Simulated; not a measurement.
# Polarity and tunnelling in Mg/AlN/TaN, part 6 of 7

Both polarities of the barrier in Mg/AlN/TaN, relaxed and compared. The lower electrode is Mg hcp(0001), the upper one TaN rock salt(111); the barrier is AlN zinc blende(111) (whole bilayers). In the first transport cell, after relaxation, the nearest pair of electrode and barrier is Mg–N at 2.44 Å, at a slant, at the lower face and Ta–Al at 3.14 Å, at a slant, at the upper one. All share a net of side 3.151 Å, which strains the lower electrode by -1.2 %, the upper one by +0.8 % and the barrier by +1.3 %, against typed lattice constants near PBE's. The first steps treat the bulk electrodes alone.

PBE DFT, plane waves, PAW files (the session's first sound run).

So far, transmission at the Fermi level (a spin, zone mean): step 5 (transmission over a wide range of energy, polarity N face on the lower …) 0.0123; step 6 (conductance on a fine mesh, polarity N face on the lower electrode, gap between …) 0.0286.

### Step 8. Transmission over a wide range of energy, polarity Al face on the lower electrode, gap between the electrodes 12.79 Å

This step: PBE DFT, plane waves, PAW files; ballistic transmission by layer matching between semi-infinite leads.

System of this step: Mg/AlN/TaN. The cell holds 30 atoms: 11 Mg, 4 Al, 9 N and 6 Ta. Cell: a = 3.151 Å, b = 3.151 Å, c = 65.339 Å, α = 90.0°, β = 90.0°, γ = 120.0°. Regions: left electrode, 11 atoms (11 Mg); barrier, 8 atoms (4 Al and 4 N); right electrode, 11 atoms (6 Ta and 5 N). Vacuum lies along c.

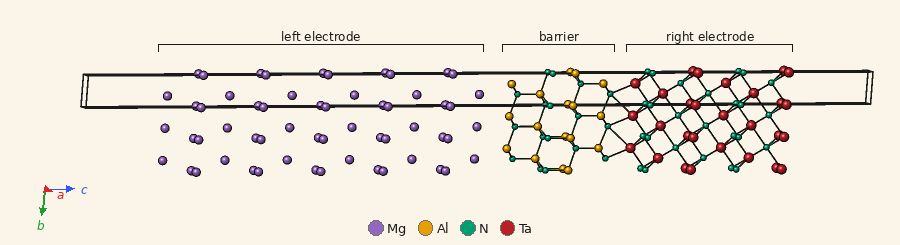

The cell of this step (magnesium purple, aluminium orange, nitrogen teal, tantalum red). Bonds to atoms that aren't drawn are left out. 1×3×1 cells are drawn. Some periodic images of atoms are drawn too.

A wide window again for the changed junction, to set beside the first polarity.

input.yaml

```yaml
crystal:
  lattice:
    - [3.151, 0.0, 0.0]
    - [-1.5755, 2.7288460473, 0.0]
    - [0.0, 0.0, 65.3387506794]
  atoms:
    - { symbol: Mg, position: [0.33333333, 0.66666667, 0.1071339737] }
    - { symbol: Mg, position: [0.0, 0.0, 0.1468508952] }
    - { symbol: Mg, position: [0.33333333, 0.66666667, 0.1865678166] }
    - { symbol: Mg, position: [0.0, 0.0, 0.2262847381] }
    - { symbol: Mg, position: [0.33333333, 0.66666667, 0.2660016595] }
    - { symbol: Mg, position: [0.0, 0.0, 0.305718581] }
    - { symbol: Mg, position: [0.33333333, 0.66666667, 0.3454355024] }
    - { symbol: Mg, position: [0.0, 0.0, 0.3851524238] }
    - { symbol: Mg, position: [0.33333333, 0.66666667, 0.4248693453] }
    - { symbol: Mg, position: [0.0, 0.0, 0.4645862667] }
    - { symbol: Mg, position: [0.33333333, 0.66666667, 0.5046571893] }
    - { symbol: Al, position: [0.66666667, 0.33333333, 0.5427115499] }
    - { symbol: "N", position: [0.33333333, 0.66666667, 0.5531005734] }
    - { symbol: Al, position: [0.33333333, 0.66666667, 0.582071516] }
    - { symbol: "N", position: [0.0, 0.0, 0.5919437013] }
    - { symbol: Al, position: [0.0, 0.0, 0.6208683075] }
    - { symbol: "N", position: [0.66666667, 0.33333333, 0.6306737788] }
    - { symbol: Al, position: [0.66666667, 0.33333333, 0.6595300364] }
    - { symbol: "N", position: [0.33333333, 0.66666667, 0.6713277626] }
    - { symbol: Ta, position: [0.66666667, 0.33333333, 0.700337729] }
    - { symbol: "N", position: [0.0, 0.0, 0.7193612663] }
    - { symbol: Ta, position: [0.33333333, 0.66666667, 0.738639573] }
    - { symbol: "N", position: [0.66666667, 0.33333333, 0.7579178796] }
    - { symbol: Ta, position: [0.0, 0.0, 0.7771961863] }
    - { symbol: "N", position: [0.33333333, 0.66666667, 0.796474493] }
    - { symbol: Ta, position: [0.66666667, 0.33333333, 0.8157527996] }
    - { symbol: "N", position: [0.0, 0.0, 0.8350311063] }
    - { symbol: Ta, position: [0.33333333, 0.66666667, 0.8543094129] }
    - { symbol: "N", position: [0.66666667, 0.33333333, 0.8735877196] }
    - { symbol: Ta, position: [0.0, 0.0, 0.8928660263] }
kpoints:
  mp_grid: { grid: [12, 12, 1] }
scf:
  occupations: { method: fermi_dirac, width: 0.1 }
  max_iter: 150
hamiltonian:
  xc: pbe
output:
  transmission:
    kmesh: [12, 12]
    e_range: [-4, 2]
    de: 0.1
    leads: [[4, 6], [24, 26]]
  dos: { projected: true, e_range: [-6, 5], de: 0.05 }
  write_potential: true
  write_density: true
  volumetric_format: npy
```

The run is started by

```sh
dft run input.yaml --threads 4 --pin off --max-ram 10240MiB --backend cpu --events-out ev --progress --plain --runs-dir out
```

Numbers of over 12 decimals in the logs are rounded to 6 here.

The program printed:

```text
[...]
Crystal: 30 atoms, lattice volume = 561.821 Å³
Basis set: ecut = 420 eV, 10863 PW (Γ)
Bands: 153, of which v1, the nominal top of the filled ones, is band 123 counted from 1 (122 counted from 0)
Symmetry: 6 space group operations
[...]
k-points: 19 of 144 (time reversal used)
[...]
SCF iter   1: F=—  HF=-86377.442918 eV  |F-HF|=—  |Δ(HF+E_count)|=         —  Δρ=1.24e-2  dr2=4.05e2  ethr=1.77e-3  ⟨swp⟩=10.9  Hψ=15648  notcnv=0  defer=11
[...]
SCF iter  10: F=-86376.394486 eV  HF=-86376.394486 eV  |F-HF|=1.33e-8  |Δ(HF+E_count)|=  4.07e-10  Δρ=9.57e-7  dr2=1.68e-8  ethr=4.08e-11  ⟨swp⟩=14.6  Hψ=10411  notcnv=0
SCF 1 converged in 10 iterations: F = -86376.394486 eV  dr2 = 1.68e-8
[...]
transmission: 123 of 1197 steps passed
transmission: 241 of 1197 steps passed
[...]
transmission: 1197 of 1197 steps passed
[...]
SCF converged after 10 iterations
Free energy (F): -86376.394486 eV
[...]
Internal energy: -86376.024583 eV  (E = F + TS)
E sigma→0 (E₀):  -86376.209534 eV
Entropy (-TS):   -0.369903 eV (-12.330 meV/atom)
Fermi energy:    8.049644 eV
[...]
--- Band table (eV; the first three rows and the last of 19) ---
  k-point 0: bands = [... 119 lower, 6.4402, 6.6500, 6.6500, 6.7468, 7.0282, 7.4664, 7.5298, 7.5298, ... 26 higher]
  k-point 1: bands = [... 119 lower, 6.5553, 6.5774, 6.8461, 6.9992, 7.1396, 7.4653, 7.6102, 7.7043, ... 26 higher]
  k-point 2: bands = [... 119 lower, 6.8440, 6.9229, 6.9517, 7.3619, 7.4403, 7.7173, 8.0002, 8.0760, ... 26 higher]
  k-point 18: bands = [... 119 lower, 7.8363, 7.8844, 8.0245, 8.0296, 8.1878, 8.2106, 8.2172, 8.2348, ... 26 higher]
--- Transmission ---
  basis      : 73 plane waves across, 63 finite elements along
  points     : 19, standing for a mesh of 12 x 12
[...]
channels       : 8.402778e-1 a spin
[...]
slowest decay  : 0.0228 /Å at (0.2500, 0.0833)
[...]
channels       : 1.791667e0 a spin
[...]
slowest decay  : 0.0142 /Å at (0.3333, 0.3333)
  junction   : crystal 0 to crystal 1, 19.38 to 50.66 Å
    transmission   : 3.419347e-3 a spin
[...]
```

Wall time 2.5 min (4 threads of Arm Neoverse V1, shared host); peak memory 3 GiB.

Numbers from this step:

| Item | Value |
| --- | --- |
| free energy | -86376.3945 eV |
| Fermi energy | 8.050 eV |
| transmission at the Fermi level (a spin, zone mean) | 0.003419 |
| channels of the lower lead | 0.8403 |
| channels of the upper lead | 1.792 |
| potential step in the lower lead | 19.2 meV |
| potential step in the upper lead | 117.2 meV |

One spin. Table of transmission, zone mean by energy, zero at the Fermi level:

```csv
energy (eV),"transmission, zone mean"
-4.000,0.0345
-3.500,0.00345
-3.000,0.00104
-2.500,3.2e-4
-2.000,8.5e-4
-1.500,7.8e-4
-1.000,7.0e-4
-0.500,9.9e-4
0.000,0.00342
0.300,0.0651
0.500,0.0134
1.000,0.125
1.500,0.162
2.000,0.345
```

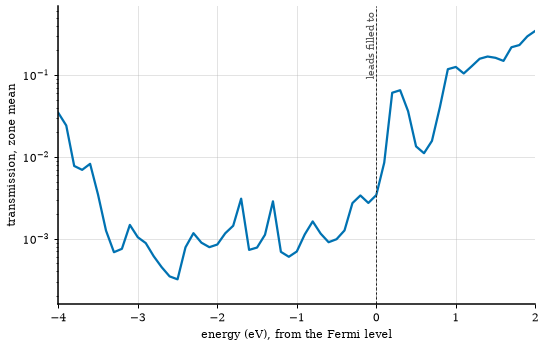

Transmission, zone mean against energy.

One spin. Open channels, zone mean against energy, zero at the Fermi level:

```csv
energy (eV),lower lead,upper lead
-4.000,0.590,0.333
-3.500,0.632,0.396
-3.000,0.757,0.646
-2.500,0.840,0.812
-2.000,0.882,1.12
-1.500,1,1.33
-1.000,1.01,1.54
-0.500,0.757,1.71
0.000,0.840,1.79
0.500,0.896,1.76
1.000,1.35,2.47
1.500,1.23,2.90
2.000,1.30,3.52
```

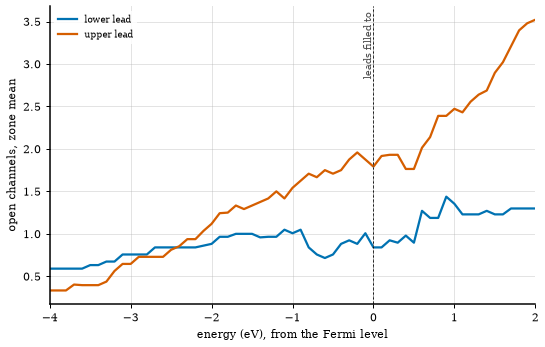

Open channels, zone mean against energy.

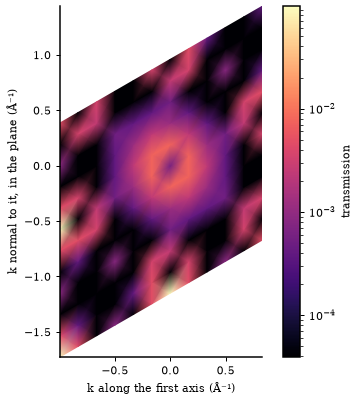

Transmission over k1 and k2. At 0.0000 eV from the Fermi level; zeros and values more than six decades under the largest are shown at that floor.

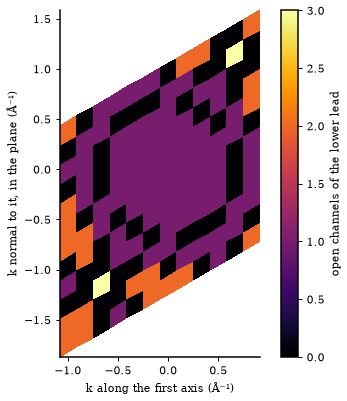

Open channels of the lower lead over k1 and k2. At 0.0000 eV from the Fermi level.

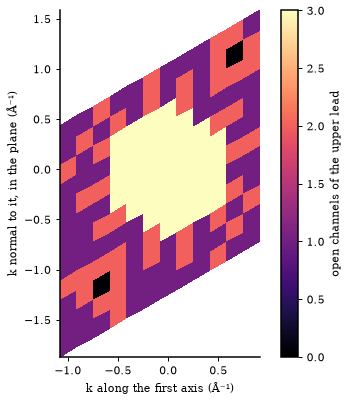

Open channels of the upper lead over k1 and k2. At 0.0000 eV from the Fermi level.

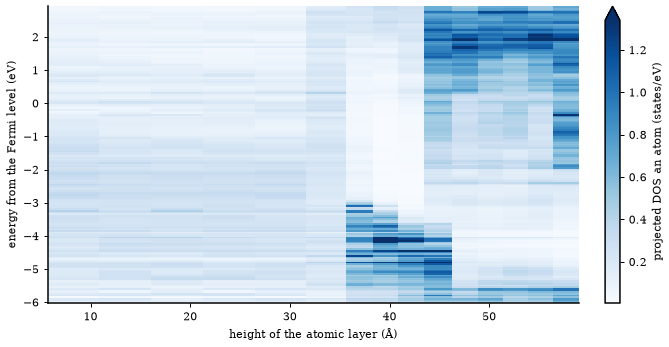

Projected DOS an atom over height of the atomic layer and energy from the Fermi level. Layers: Mg Mg Mg Mg Mg Mg Mg Mg Mg Mg Mg Al N Al N Al N Al N Ta N Ta N Ta N Ta N Ta N Ta; projections on atoms miss part of the total, and the computed bands can run out at the top of the range; a column is the mean of 2 neighbouring layers, the last of those left over.

At the Fermi level the transmission is 0.0034, as a zone mean for one spin on this coarse mesh. At the Fermi level the layers of this cell's barrier hold from 0.014 to 0.29 states an eV and atom. In the worse lead the potential repeats within 117 meV, which the program flags as too much for a lead, so G carries that doubt.

### Step 9. Conductance on a fine mesh, polarity Al face on the lower electrode, gap between the electrodes 12.79 Å

The conductance of the changed junction, on the mesh and energies of the first conductance run.

Changes to input.yaml since step 8:

```diff
@@ -45,9 +45,5 @@
   transmission:
-    kmesh: [12, 12]
-    e_range: [-4, 2]
-    de: 0.1
+    kmesh: [30, 30]
+    e_range: [-0.26, 0.27]
+    de: 0.0375
     leads: [[4, 6], [24, 26]]
-  dos: { projected: true, e_range: [-6, 5], de: 0.05 }
-  write_potential: true
-  write_density: true
-  volumetric_format: npy
```

The program printed:

```text
[...]
Crystal: 30 atoms, lattice volume = 561.821 Å³
Basis set: ecut = 420 eV, 10863 PW (Γ)
Bands: 153, of which v1, the nominal top of the filled ones, is band 123 counted from 1 (122 counted from 0)
Symmetry: 6 space group operations
[...]
k-points: 19 of 144 (time reversal used)
[...]
SCF iter   1: F=—  HF=-86377.442918 eV  |F-HF|=—  |Δ(HF+E_count)|=         —  Δρ=1.24e-2  dr2=4.05e2  ethr=1.77e-3  ⟨swp⟩=10.9  Hψ=15648  notcnv=0  defer=11
[...]
SCF iter  10: F=-86376.394486 eV  HF=-86376.394486 eV  |F-HF|=1.33e-8  |Δ(HF+E_count)|=  4.07e-10  Δρ=9.57e-7  dr2=1.68e-8  ethr=4.08e-11  ⟨swp⟩=14.6  Hψ=10411  notcnv=0
SCF 1 converged in 10 iterations: F = -86376.394486 eV  dr2 = 1.68e-8
[...]
transmission: 506 of 5005 steps passed
transmission: 1001 of 5005 steps passed
[...]
transmission: 5005 of 5005 steps passed
SCF converged after 10 iterations
Free energy (F): -86376.394486 eV
[...]
Internal energy: -86376.024583 eV  (E = F + TS)
E sigma→0 (E₀):  -86376.209534 eV
Entropy (-TS):   -0.369903 eV (-12.330 meV/atom)
Fermi energy:    8.049644 eV
[...]
--- Band table (eV; the first three rows and the last of 19) ---
  k-point 0: bands = [... 119 lower, 6.4402, 6.6500, 6.6500, 6.7468, 7.0282, 7.4664, 7.5298, 7.5298, ... 26 higher]
  k-point 1: bands = [... 119 lower, 6.5553, 6.5774, 6.8461, 6.9992, 7.1396, 7.4653, 7.6102, 7.7043, ... 26 higher]
  k-point 2: bands = [... 119 lower, 6.8440, 6.9229, 6.9517, 7.3619, 7.4403, 7.7173, 8.0002, 8.0760, ... 26 higher]
  k-point 18: bands = [... 119 lower, 7.8363, 7.8844, 8.0245, 8.0296, 8.1878, 8.2106, 8.2172, 8.2348, ... 26 higher]
--- Transmission ---
  basis      : 73 plane waves across, 55 finite elements along
  points     : 91, standing for a mesh of 30 x 30
[...]
filled         : 25.6 meV under the level at which it is neutral
    channels       : 8.544444e-1 a spin
[...]
slowest decay  : 0.0152 /Å at (0.2333, 0.0667)
[...]
filled         : 23.3 meV under the level at which it is neutral
    channels       : 1.880000e0 a spin
[...]
slowest decay  : 0.0142 /Å at (0.3333, 0.3333)
  junction   : crystal 0 to crystal 1, 19.38 to 50.66 Å
    transmission   : 4.556036e-3 a spin
[...]
resistance     : 2.1113e-1 Ω µm² beyond half of each lead's own
```

Wall time 3.5 min (4 threads); peak memory 2.5 GiB; 13 min of CPU time.

Numbers from this step:

```yaml
transmission_at_the_fermi_level_a_spin_zone_mean: 0.004556
channels_of_the_lower_lead: 0.8544
channels_of_the_upper_lead: 1.88
ballistic_conductance_of_the_lower_lead: 7.85e14 S/m²
ballistic_conductance_of_the_upper_lead: 1.67e15 S/m²
junction_conductance: 4.72e12 S/m²
error_estimates_by_source_in_the_log_s_order: 0.9, 1, 12.2, 166, 30.9 %
resistance_area_product_beyond_the_leads: 0.2111 Ω um²
```

One spin. Table of transmission, zone mean by energy, zero at the Fermi level:

```csv
energy (eV),"transmission, zone mean"
-0.260,0.00145
-0.223,0.00192
-0.185,0.00216
-0.147,0.00273
-0.110,0.00267
-0.072,0.00271
-0.035,0.00331
0.003,0.00456
0.040,0.00668
0.077,0.0103
0.115,0.0169
0.152,0.0295
0.190,0.0476
0.228,0.0602
0.265,0.0666
```

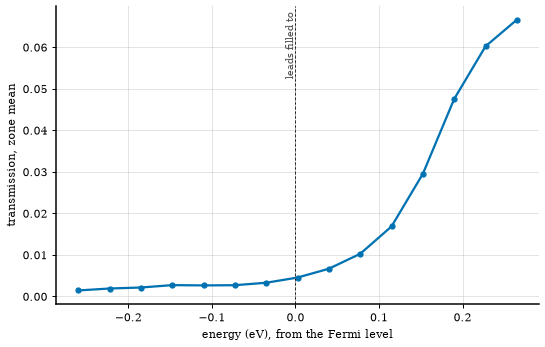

Transmission, zone mean against energy.

One spin. The open channels, zone mean by energy, zero at the Fermi level:

```csv
energy (eV),lower lead,upper lead
-0.260,0.801,1.85
-0.223,0.861,1.85
-0.185,0.861,1.88
-0.147,0.888,1.83
-0.110,0.821,1.81
-0.072,0.821,1.85
-0.035,0.861,1.83
0.003,0.854,1.88
0.040,0.908,1.84
0.077,0.921,1.83
0.115,0.908,1.81
0.152,0.868,1.82
0.190,0.921,1.89
0.228,0.981,1.93
0.265,1.00,1.94
```

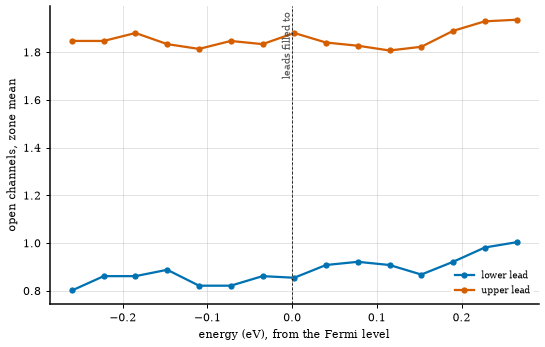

Open channels, zone mean against energy.

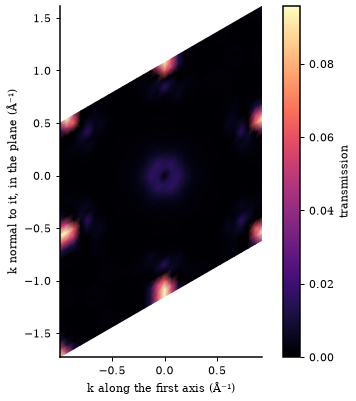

Transmission over k1 and k2. At 0.0025 eV from the Fermi level.

G = 4.7e12 S/m² (1/G = 0.212 Ω µm²), 0.37 times the step before of this kind. The largest error estimate is 166 %, from the leads' potential steps. In the worse lead the potential repeats within 117 meV, which the program flags as too much for a lead, so G carries that doubt.

### Step 10. Electroresistance

This step: Tunnel electroresistance (G_up - G_down) / G_down from the conductances of both polarities, PBE DFT, plane waves, PAW files.

No new run: the two polarities are divided.

Numbers from this step:

```yaml
conductance_first_polarity_s_m2: 1.26e13
conductance_second_polarity_s_m2: 4.72e12
electroresistance: 170 %
```

The two conductances carry error estimates of up to 105 % and 166 %, which the ratio inherits.

[end of part 6 of 7]

[Logs are printed without paths, hosts, clocks, repeated set-up lines and the standing remarks that a program may print on its own settings, such as how far it seeks lower states.]

[Hosts, paths, dates, database ids (printed as entryN), source tags and the programs' standing remarks are cut or masked in the printed files.]
